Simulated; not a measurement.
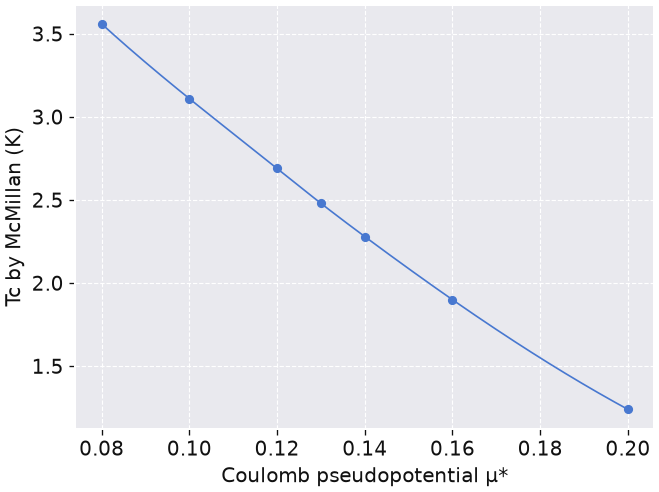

The picture above shows the Tc by McMillan against Coulomb pseudopotential μ* for LaHg₂, space group P6/mmm (No. 191) (cell built by us, not taken from a database).

The given structure:
```yaml
crystal:
  lattice:
    - [5.09486, 0.00000, 0.00000]
    - [-2.54743, 4.41228, 0.00000]
    - [0.00000, 0.00000, 3.59204]
  atoms:
    - { symbol: La, position: [0.00000, 0.00000, 0.00000] }
    - { symbol: Hg, position: [0.33333, 0.66667, 0.50000] }
    - { symbol: Hg, position: [0.66667, 0.33333, 0.50000] }
```

How it was computed, with an electronic-structure code: plane-wave density functional theory, PAW datasets, Methfessel-Paxton smearing 0.2 eV: electron-phonon coupling from a displaced supercell and closed forms of the transition temperature against the Coulomb pseudopotential; spin fluctuations left out. Level: PBE, no spin polarisation.

PAW set soft_2; wave cutoff 420 eV; k mesh 8×8×10; supercell (2, 2, 2); fine mesh 16×16×20.

Q: How does the Tc by McMillan vary with Coulomb pseudopotential μ*?

A: It falls from 3.56 K at Coulomb pseudopotential μ* 0.08 to 1.24 K at 0.20.

Q: What does the calculation give for the electron-phonon coupling λ?

A: 0.769.

Caveats: no spin-orbit coupling, which matters for these elements; not converged in the fine mesh; small supercell, couplings not converged in it.

The computed values:

```tsv
Coulomb pseudopotential μ*	Tc by McMillan (K)
0.08	3.56
0.10	3.11
0.12	2.69
0.13	2.48
0.14	2.28
0.16	1.90
0.20	1.24
```

Timing: the PBE phonon run behind this needed 4.6 min of wall time on 8 threads of Arm Neoverse V1, with a peak memory of 8.8 GiB. The command was `dft run input.yaml --threads 8 --pin off --max-ram 15360MiB --backend cpu --events-out ev --progress --plain --runs-dir out`. The host was shared, and the program was a development build.
